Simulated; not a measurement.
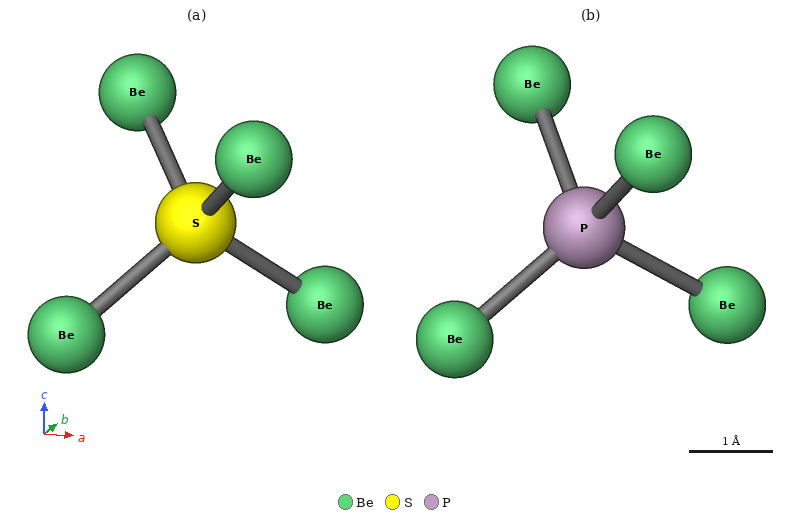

Left: perfect BeS. Right: the same region with one point defect, after relaxing the atoms in a supercell of 64 sites. A ball-and-stick model of the atoms within 3.3 Å of one point, seen slightly off an axis.

Level of theory: DFT, PBEsol, PAW, plane waves. Settings: plane-wave cutoff 420 eV; k-point mesh 1 × 1 × 1; mesh shifted by (0.25, 0.25, 0.25); collinear spin. Fermi-Dirac smearing of 0.01 eV. A uniform background neutralises the charged cell. The axes drawn are those of the host's conventional cell.

Q: Which defect is it?

A: A sulfur atom is replaced by phosphorus.

The charge state of the cell is +1.

Q: What does the relaxation do around it?

A: In the host the S atom has 4 Be at 2.09 Å; the P atom ends with 4 Be at 2.10 to 2.24 Å. Of the host's atoms, a beryllium atom moves furthest from its site, by 0.12 Å. The P atom itself moves 0.09 Å from where it was put. The cell's net moment is 2.00 μB.

Limits of the set-up: the cell is charged, on a uniform background, and energies carry no finite-size correction.

Run time: a run of the PBEsol relaxation behind this (64 atoms in its input) took 4.5 s (wall time) on one NVIDIA GB200 GPU, with 8 threads of Arm Neoverse V2. The machine was shared with other jobs. The program was a development build.
